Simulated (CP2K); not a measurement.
GeSe: single-point calculation

The run: single-point calculation of GeSe (Fm-3m, 2 atoms in the cell). Method and program: with the settings of its input (CP2K 2026.2).

The structure was built on a prototype by a generator. The geometry comes from this level: r2SCAN. It belongs to a series of runs on one base structure; here: KPOINTS = 3x3x3.

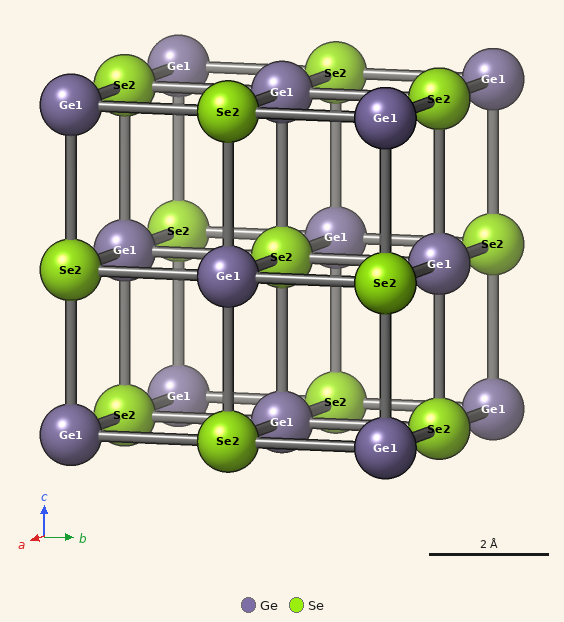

**Figure 1.** The structure (ball-and-stick view of the cell 4 times as large as that of the calculation, set on its symmetry axes, seen slightly off an axis; atoms are numbered from 1 in the order of the input). An atom can appear more than once, as a periodic image. Near neighbours in the periodic cell (some may lie outside the picture): Ge has 6 Se at 2.81 Å; Se has 6 Ge at 2.81 Å.

Summary

- outcome: converged
- space group (tolerance 0.01 Å): Fm-3m (225)
- electrons treated: 10
- free energy: −361.9603 eV
- band gap: 0.42 eV
- pressure: 9.79 GPa
- largest force (length of the vector): under 0.001 eV/Å
- hardware: 2 threads of Arm Neoverse V2, 24 GiB of memory available, shared host
- wall time: 1.3 s (CPU time 2.2 s)
- peak memory: 0.19 GiB

Notes

Settings chosen away from the usual ones: KPOINTS = 3x3x3. The cell is under a pressure of 9.8 GPa at this level, so it is not at its equilibrium volume.

The input
```
&GLOBAL
 PROJECT run
 RUN_TYPE ENERGY_FORCE
 PRINT_LEVEL LOW
&END GLOBAL
&FORCE_EVAL
 METHOD QS
 STRESS_TENSOR ANALYTICAL
 &DFT
  BASIS_SET_FILE_NAME BASIS_MOLOPT
  POTENTIAL_FILE_NAME GTH_POTENTIALS
  &QS
   EXTRAPOLATION USE_GUESS
  &END QS
  &MGRID
   CUTOFF 350
   REL_CUTOFF 50
  &END MGRID
  &XC
   &XC_FUNCTIONAL PBE
   &END XC_FUNCTIONAL
  &END XC
  &KPOINTS
   SCHEME MONKHORST-PACK 3 3 3
   SYMMETRY F
   FULL_GRID F
  &END KPOINTS
  &SCF
   ADDED_MOS 8
   EPS_SCF 1e-6
   MAX_SCF 80
   &DIAGONALIZATION
   &END DIAGONALIZATION
   &MIXING
    METHOD BROYDEN_MIXING
    ALPHA 0.3
   &END MIXING
   &SMEAR
    METHOD FERMI_DIRAC
    ELECTRONIC_TEMPERATURE [K] 232
   &END SMEAR
   &PRINT
    &ITERATION_INFO
    &END ITERATION_INFO
   &END PRINT
  &END SCF
  &PRINT
   &BAND_STRUCTURE
    FILE_NAME bands.bs
    ADDED_MOS 6
    &KPOINT_SET
     UNITS B_VECTOR
     SPECIAL_POINT 0.00000000 0.00000000 0.00000000
     NPOINTS 0
    &END KPOINT_SET
    &KPOINT_SET
     UNITS B_VECTOR
     SPECIAL_POINT 0.50000000 0.00000000 0.50000000
     NPOINTS 0
    &END KPOINT_SET
    &KPOINT_SET
     UNITS B_VECTOR
     SPECIAL_POINT 0.62500000 0.25000000 0.62500000
     NPOINTS 0
    &END KPOINT_SET
    &KPOINT_SET
     UNITS B_VECTOR
     SPECIAL_POINT 0.37500000 0.37500000 0.75000000
     NPOINTS 0
    &END KPOINT_SET
    &KPOINT_SET
     UNITS B_VECTOR
     SPECIAL_POINT 0.50000000 0.50000000 0.50000000
     NPOINTS 0
    &END KPOINT_SET
    &KPOINT_SET
     UNITS B_VECTOR
     SPECIAL_POINT 0.50000000 0.25000000 0.75000000
     NPOINTS 0
    &END KPOINT_SET
    &KPOINT_SET
     UNITS B_VECTOR
     SPECIAL_POINT -0.01822900 -0.01098600 0.49072300
     NPOINTS 0
    &END KPOINT_SET
   &END BAND_STRUCTURE
  &END PRINT
 &END DFT
 &SUBSYS
  &CELL
   A 3.97519955 0.00000000 0.00000000
   B 1.98759978 3.44262380 0.00000000
   C 1.98759978 1.14754127 3.24573684
  &END CELL
  &COORD
   SCALED
   Ge 0.00000000 -0.00000000 -0.00000000
   Se 0.50000000 0.50000000 0.50000000
  &END COORD
  &KIND Ge
   BASIS_SET SZV-MOLOPT-SR-GTH
   POTENTIAL GTH-PBE
  &END KIND
  &KIND Se
   BASIS_SET SZV-MOLOPT-SR-GTH
   POTENTIAL GTH-PBE
  &END KIND
 &END SUBSYS
 &PRINT
  &STRESS_TENSOR
  &END STRESS_TENSOR
  &FORCES
  &END FORCES
 &END PRINT
&END FORCE_EVAL
```

Run as:
```bash
cp2k.psmp -i run.inp
```

The program's output
```
ofe4zu

 CP2K| version string:                                       CP2K version 2026.2
 CP2K|            -lib tblite libvori libbqb
 CP2K| Input file name                                                   run.inp

 GLOBAL| Force Environment number                                              1
 GLOBAL| Cholesky decomposition library                                ScaLAPACK
 GLOBAL| Direct generalized diagonalization requested                          F
 GLOBAL| Matrix multiplication library                                 ScaLAPACK

 GENERATE|  Preliminary Number of Bonds generated:                             0
 GENERATE|  Achieved consistency in connectivity generation.

 *******************************************************************************
 *******************************************************************************
 **                                                                           **
 **     #####                         ##              ##                      **
 **    ##   ##            ##          ##              ##                      **
 **   ##     ##                       ##            ######                    **
 **   ##     ##  ##   ##  ##   #####  ##  ##   ####   ##    #####    #####    **
 **   ##     ##  ##   ##  ##  ##      ## ##   ##      ##   ##   ##  ##   ##   **
 **   ##  ## ##  ##   ##  ##  ##      ####     ###    ##   ######   ######    **
 **    ##  ###   ##   ##  ##  ##      ## ##      ##   ##   ##       ##        **
 **     #######   #####   ##   #####  ##  ##  ####    ##    #####   ##        **
 **           ##                                                    ##        **
 **                                                                           **
 **                                                ... make the atoms dance   **
 **                                                                           **
 **                      J. Chem. Phys. 152, 194103 (2020)                    **
 **                                                                           **
 *******************************************************************************

 *** available. The full set of unoccupied MOs will be used. Use           ***
 *** 'ADDED_MOS -1' to always use all available MOs and to get rid of this ***
 *** warning.                                                              ***

 TOTAL NUMBERS AND MAXIMUM NUMBERS

  Total number of            - Atomic kinds:                                   2
                             - Atoms:                                          2
                             - Shell sets:                                     2
                             - Shells:                                         4
                             - Primitive Cartesian functions:                  8
                             - Cartesian basis functions:                      8
                             - Spherical basis functions:                      8

  Maximum angular momentum of the orbital basis functions:                     1

 SCF PARAMETERS         Density guess:                                    ATOMIC
                        --------------------------------------------------------
                        max_scf:                                              80
                        max_scf_history:                                       0
                        max_diis:                                              4
                        --------------------------------------------------------
                        eps_scf:                                        1.00E-06
                        eps_scf_history:                                0.00E+00
                        eps_diis:                                       1.00E-01
                        eps_eigval:                                     1.00E-05
                        --------------------------------------------------------
                        level_shift [a.u.]:                             0.000000
                        added MOs                                         3    0
                        --------------------------------------------------------
                        Mixing method:                            BROYDEN_MIXING
                                                charge density mixing in g-space
                        --------------------------------------------------------
                        Smear method:                                FERMI_DIRAC
                        Electronic temperature [K]:                        232.0
                        Electronic temperature [a.u.]:                  7.35E-04
                        Accuracy threshold:                             1.00E-10
                        --------------------------------------------------------
                        No outer SCF

 Extrapolation method: initial_guess

 Number of electrons:                                                         10
 Number of occupied orbitals:                                                  5
 Number of molecular orbitals:                                                 8

 Number of orbital functions:                                                  8
 Number of independent orbital functions:                                      8

 SCF WAVEFUNCTION OPTIMIZATION

  ------------------------------------------------------------------------------
     1 NoMix/Diag. 0.30E+00    0.1     0.49490292       -13.1688927834 -1.32E+01
     2 Broy./Diag. 0.30E+00    0.1     0.11486096       -13.1176699794  5.12E-02
     3 Broy./Diag. 0.30E+00    0.1     0.15563796       -13.2609259922 -1.43E-01
     4 Broy./Diag. 0.30E+00    0.1     0.05165684       -13.3341827981 -7.33E-02
     5 Broy./Diag. 0.30E+00    0.1     0.03732509       -13.2817019264  5.25E-02
     6 Broy./Diag. 0.30E+00    0.1     0.00702142       -13.3072753510 -2.56E-02
     7 Broy./Diag. 0.30E+00    0.1     0.00134794       -13.3015817958  5.69E-03
     8 Broy./Diag. 0.30E+00    0.1     0.00013327       -13.3018858622 -3.04E-04
     9 Broy./Diag. 0.30E+00    0.1     0.00000542       -13.3017698661  1.16E-04
    10 Broy./Diag. 0.30E+00    0.1     0.00000008       -13.3017971878 -2.73E-05

  *** SCF run converged in    10 steps ***

  Electronic density on regular grids:         -9.9999999996        0.0000000004
  Core density on regular grids:                9.9999999975       -0.0000000025
  Total charge density on r-space grids:       -0.0000000021
  Total charge density g-space grids:          -0.0000000021

  Overlap energy of the core charge distribution:               0.00000000002329
  Self energy of the core charge distribution:                -28.27093773768714
  Core Hamiltonian energy:                                      6.93380811639230
  Hartree energy:                                              11.33313286561584
  Exchange-correlation energy:                                 -3.29780043219072
  Electronic entropic energy:                                  -0.00000000000000
  Fermi energy:                                                 0.26551420012948

  Total energy:                                               -13.30179718784643
  Total energy (extrapolated to T->0):                        -13.30179718784643

 KPOINTS| Band Structure Calculation
 KPOINTS| Number of k-point sets                                               7
 KPOINTS| Number of added MOs/bands                                            6
 KPOINTS| Number of k-points in set    1                                       1
 KPOINTS| In units of b-vector [2pi/Bohr]
 KPOINTS| Special point     1 not specifi     0.000000     0.000000     0.000000
 KPOINTS| Time for k-point line                                            0.001
 KPOINTS| Number of k-points in set    2                                       1
 KPOINTS| In units of b-vector [2pi/Bohr]
 KPOINTS| Special point     1 not specifi     0.500000     0.000000     0.500000
 KPOINTS| Time for k-point line                                            0.001
 KPOINTS| Number of k-points in set    3                                       1
 KPOINTS| In units of b-vector [2pi/Bohr]
 KPOINTS| Special point     1 not specifi     0.625000     0.250000     0.625000
 KPOINTS| Time for k-point line                                            0.001
 KPOINTS| Number of k-points in set    4                                       1
 KPOINTS| In units of b-vector [2pi/Bohr]
 KPOINTS| Special point     1 not specifi     0.375000     0.375000     0.750000
 KPOINTS| Time for k-point line                                            0.001
 KPOINTS| Number of k-points in set    5                                       1
 KPOINTS| In units of b-vector [2pi/Bohr]
 KPOINTS| Special point     1 not specifi     0.500000     0.500000     0.500000
 KPOINTS| Time for k-point line                                            0.001
 KPOINTS| Number of k-points in set    6                                       1
 KPOINTS| In units of b-vector [2pi/Bohr]
 KPOINTS| Special point     1 not specifi     0.500000     0.250000     0.750000
 KPOINTS| Time for k-point line                                            0.001
 KPOINTS| Number of k-points in set    7                                       1
 KPOINTS| In units of b-vector [2pi/Bohr]
 KPOINTS| Special point     1 not specifi    -0.018229    -0.010986     0.490723
 KPOINTS| Time for k-point line                                            0.001

 ENERGY| Total FORCE_EVAL ( QS ) energy [hartree]            -13.301796524669509

 FORCES| Atomic forces [hartree/bohr]
 FORCES|   Atom     x               y               z               |f|
 FORCES|      1  1.58633795E-15  1.47670719E-16  4.65893920E-16   1.65991924E-15
 FORCES|      2  9.05010627E-16 -5.80639786E-15  4.31841768E-15   7.29260116E-15
 FORCES| Sum     2.49134858E-15 -5.65872714E-15  4.78431160E-15
 FORCES| Total atomic force                                       7.81777770E-15

 STRESS| Analytical stress tensor [bar]
 STRESS|                        x                   y                   z
 STRESS|      x        9.78511873590E+04  -1.69997718377E-01  -1.20206551152E-01
 STRESS|      y       -1.69997718377E-01   9.78514611399E+04   5.65433526207E-01
 STRESS|      z       -1.20206551152E-01   5.65433526207E-01   9.78523475670E+04
 STRESS| 1/3 Trace                                             9.78516653553E+04
 STRESS| Determinant                                           9.36924647812E+14

 STRESS| Eigenvectors and eigenvalues of the analytical stress tensor [bar]
 STRESS|                        1                   2                   3
 STRESS| Eigenvalues   9.78510751349E+04   9.78512751974E+04   9.78526457336E+04
 STRESS|      x           0.738674939771     -0.662420221398     -0.124734853339
 STRESS|      y           0.639115072842      0.629471930801      0.441924215223
 STRESS|      z          -0.214222447520     -0.406158267941      0.888337888622
```

File bands.bs
```
# Set 1: 1 special points, 1 k-points, 8 bands
#  Special point 1          0.00000000     0.00000000     0.00000000  not specified
#  Point 1      Spin 1:     0.00000000     0.00000000     0.00000000       1.00000000
#   Band    Energy [eV]     Occupation
       1    -8.82469514     2.00000000
       2     0.67725131     2.00000000
       3     3.72520080     2.00000000
       4     3.72520384     2.00000000
       5     3.72520671     2.00000000
       6    10.51583769     0.00000000
       7    10.51584294     0.00000000
       8    10.51584745     0.00000000
# Set 2: 1 special points, 1 k-points, 8 bands
#  Special point 1          0.50000000     0.00000000     0.50000000  not specified
#  Point 1      Spin 1:     0.50000000     0.00000000     0.50000000       1.00000000
#   Band    Energy [eV]     Occupation
       1    -6.86278811     2.00000000
       2    -1.17649470     2.00000000
       3    -0.55139770     2.00000000
       4     1.78139714     2.00000000
       5     1.78139873     2.00000000
       6    12.01956728     0.00000000
       7    12.01956895     0.00000000
       8    13.44412034     0.00000000
# Set 3: 1 special points, 1 k-points, 8 bands
#  Special point 1          0.62500000     0.25000000     0.62500000  not specified
#  Point 1      Spin 1:     0.62500000     0.25000000     0.62500000       1.00000000
#   Band    Energy [eV]     Occupation
       1    -6.82062330     2.00000000
       2    -2.47202805     2.00000000
       3    -0.02509587     2.00000000
       4     2.40810855     2.00000000
       5     3.31101747     2.00000000
       6    10.43231616     0.00000000
       7    10.65500739     0.00000000
       8    12.96347936     0.00000000
# Set 4: 1 special points, 1 k-points, 8 bands
#  Special point 1          0.37500000     0.37500000     0.75000000  not specified
#  Point 1      Spin 1:     0.37500000     0.37500000     0.75000000       1.00000000
#   Band    Energy [eV]     Occupation
       1    -6.82062330     2.00000000
       2    -2.47202834     2.00000000
       3    -0.02509623     2.00000000
       4     2.40810371     2.00000000
       5     3.31102027     2.00000000
       6    10.43231288     0.00000000
       7    10.65500526     0.00000000
       8    12.96347950     0.00000000
# Set 5: 1 special points, 1 k-points, 8 bands
#  Special point 1          0.50000000     0.50000000     0.50000000  not specified
#  Point 1      Spin 1:     0.50000000     0.50000000     0.50000000       1.00000000
#   Band    Energy [eV]     Occupation
       1    -7.24550142     2.00000000
       2    -3.68595178     2.00000000
       3     4.20747248     2.00000000
       4     4.20747959     2.00000000
       5     6.91432438     2.00000000
       6     7.33886572     0.00000000
       7     7.56242057     0.00000000
       8     7.56242135     0.00000000
# Set 6: 1 special points, 1 k-points, 8 bands
#  Special point 1          0.50000000     0.25000000     0.75000000  not specified
#  Point 1      Spin 1:     0.50000000     0.25000000     0.75000000       1.00000000
#   Band    Energy [eV]     Occupation
       1    -6.75744094     2.00000000
       2    -2.37838407     2.00000000
       3     0.44021133     2.00000000
       4     0.44021319     2.00000000
       5     5.52572391     2.00000000
       6     7.85625310     0.00000000
       7    12.67297022     0.00000000
       8    12.67297689     0.00000000
# Set 7: 1 special points, 1 k-points, 8 bands
#  Special point 1         -0.01822900    -0.01098600     0.49072300  not specified
#  Point 1      Spin 1:    -0.01822900    -0.01098600     0.49072300       1.00000000
#   Band    Energy [eV]     Occupation
       1    -7.24409819     2.00000000
       2    -3.68319382     2.00000000
       3     4.17697850     2.00000000
       4     4.19818383     2.00000000
       5     6.82334616     2.00000000
       6     7.36219263     0.00000000
       7     7.57537137     0.00000000
       8     7.66465410     0.00000000
```
